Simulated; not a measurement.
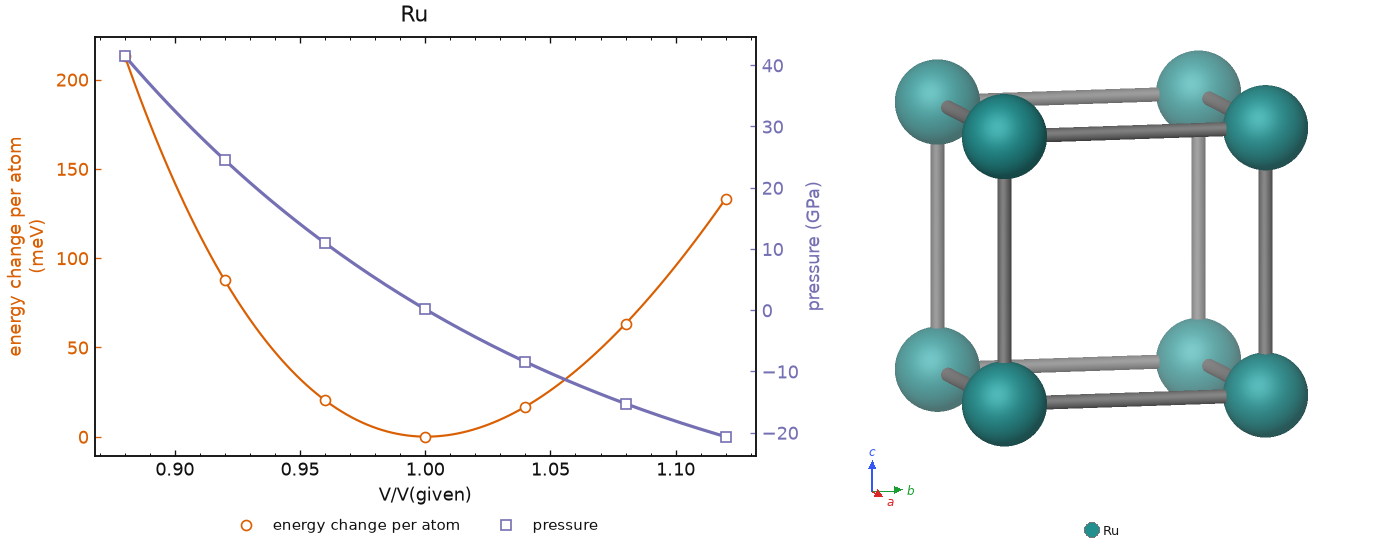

The figure shows the energy change per atom and pressure against V/V(given) for Ru, space group Pm-3m (No. 221). The conventional cell is drawn beside the plot.

Cell as given: a = 2.490 Å, b = 2.490 Å, c = 2.490 Å, α = 90.00°, β = 90.00°, γ = 90.00°; 1 atom.

Computed with an electronic-structure code: plane-wave DFT, scalar-relativistic PAW made under PBE with cores redone for the functional, no dispersion; the given relaxed cell is scaled uniformly, energy at zero smearing counts from the unscaled cell, pressure at the given Fermi-Dirac smearing is positive in compression. Level: r2SCAN, spin-polarised. The state reached is without moments.

- wave cutoff: 500 eV
- smearing width: 0.05 eV
- k mesh: 21×21×21

V(given) is 15.45 Å³/atom.

How stiff is the solid, and where is its volume at rest?

A third-order Birch–Murnaghan fit gives V0 = 15.45 Å³/atom, B0 = 239 GPa and B′ = 4.7.

How does the pressure vary with V/V(given)?

It falls from 41.54 GPa at V/V(given) 0.88 to −20.66 GPa at 1.12, and changes sign near 1.00.

The computed values:

```csv
V/V(given),energy change per atom (meV),pressure (GPa)
0.88,213,41.54
0.92,87,24.52
0.96,20,10.97
1.00,0,0.17
1.04,17,-8.43
1.08,63,-15.26
1.12,133,-20.66
```

Run times: 7 timed runs behind this (r2SCAN equation of state) needed 7.9 to 38 s of wall time each (median 9.2 s), on 2 threads of Arm Neoverse V1. Launch command: `dft run input.yaml --threads 2 --pin off --max-ram 6144MiB --backend cpu --events-out ev --progress --plain --runs-dir out`. The hosts were shared, and the program was a development build.
